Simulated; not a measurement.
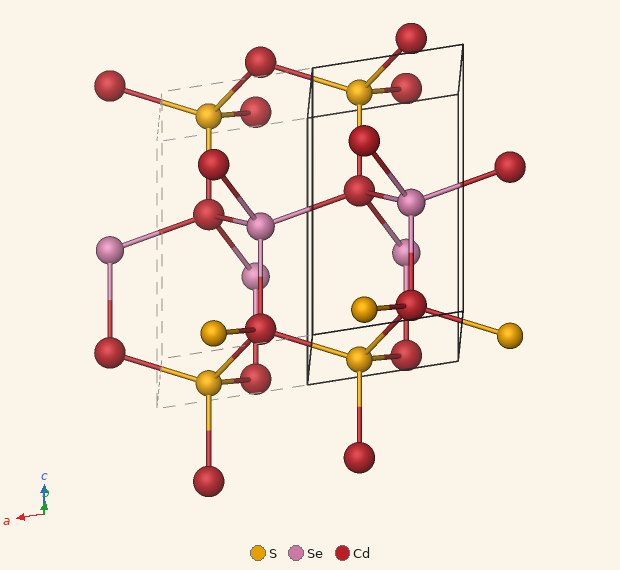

Cd₂SeS (space group P3m1, No. 156): the input geometry of an electronic-structure calculation (not necessarily at equilibrium); the starting structure was generated, so it need not be a known form of this composition.

Bonds are taken as Cd–S below 2.9 Å and Cd–Se below 3 Å; no other contact counts. Atoms with one bond or none are removed and atoms with two bonds are replaced by edges, until no such atom is left.

**What kind of net remains, and which atoms are its nodes?**

A uninodal 4-connected, three-periodic net: S, Se and Cd are 4-connected nodes.

**Which named net is it?**

It is the lon net, known from lonsdaleite, wurtzite and tridymite.

**Is the net interpenetrated?**

It is a single net, without interpenetration.

**How many nodes does the smallest cycle have?**

Six.

**Give the point symbol of each node (shortest cycle at each angle).**

S, Se and Cd: 6^6.

The simplified net, drawn on the atoms' positions. Nodes are coloured by element. Short stubs are edges that leave the cut-out.

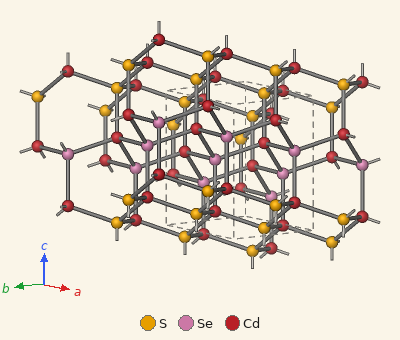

Time and hardware: the PBE single point behind this (4 atoms in its input) took 4.3 s (wall time) on 4 threads of Arm Neoverse N1, with a peak memory of 0.48 GiB. The host was shared with other jobs. The program was a development build.
